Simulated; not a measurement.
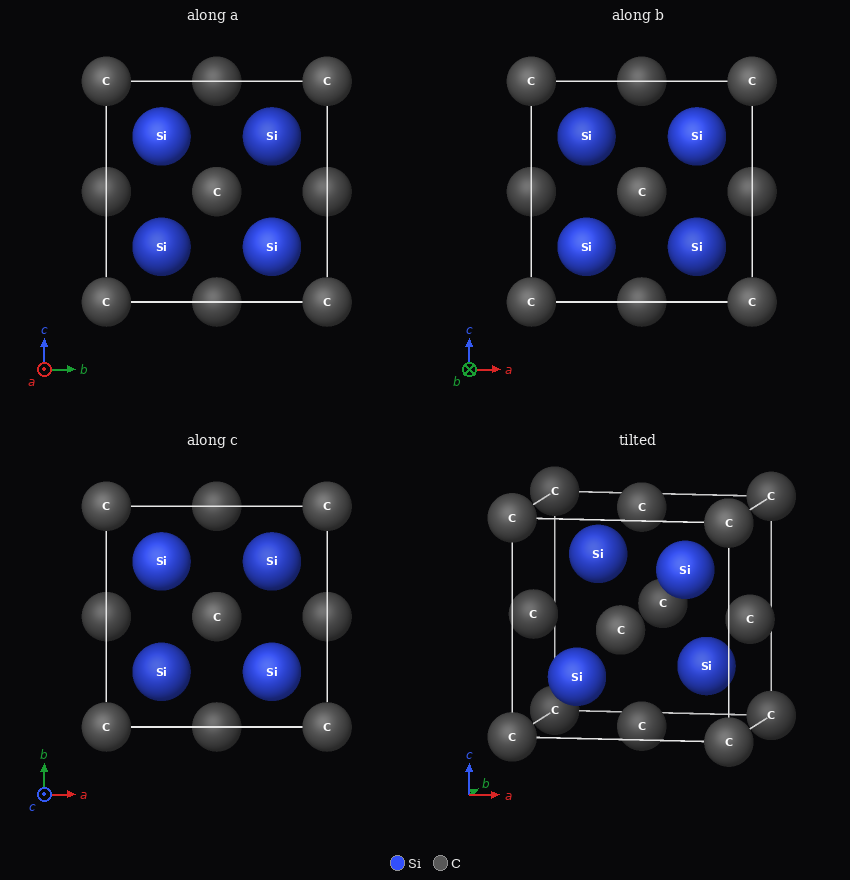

This spheres-only model is shown along the a axis, along the b axis, along the c axis and slightly off an axis. Lines trace the edges of the conventional unit cell.

Lattice parameters: a = 4.3797 Å, b = 4.3797 Å, c = 4.3797 Å, α = 90.000°, β = 90.000°, γ = 90.000°.

Convert the drawing into a CIF with its space group and independent sites.

```cif
data_structure
_symmetry_space_group_name_H-M 'F -4 3 m'
_symmetry_Int_Tables_number 216
_cell_length_a 4.3797
_cell_length_b 4.3797
_cell_length_c 4.3797
_cell_angle_alpha 90.000
_cell_angle_beta 90.000
_cell_angle_gamma 90.000
_cell_volume 84.01
loop_
_atom_site_label
_atom_site_type_symbol
_atom_site_symmetry_multiplicity
_atom_site_Wyckoff_symbol
_atom_site_fract_x
_atom_site_fract_y
_atom_site_fract_z
_atom_site_occupancy
Si1 Si 4 c 0.2500 0.7500 0.7500 1
C1 C 4 a 0.0000 0.5000 0.5000 1
```

The model was built from a structure type filled with these elements by a generator (whether the compound takes this form wasn't checked). The final geometry of a relaxation with DFT PBE, scalar-relativistic, plane waves, PAW is shown.

Time and hardware: the PBE cell relaxation behind this (2 atoms in its input) took 5.7 s on one thread of AMD EPYC 7R43 (Zen 3), with a peak memory of 0.34 GiB. The command was `dft run input.yaml --threads 1 --pin off --max-ram 2560MiB --backend cpu --events-out ev --progress --plain --runs-dir out`. The host was shared with other jobs. The program was a development build.
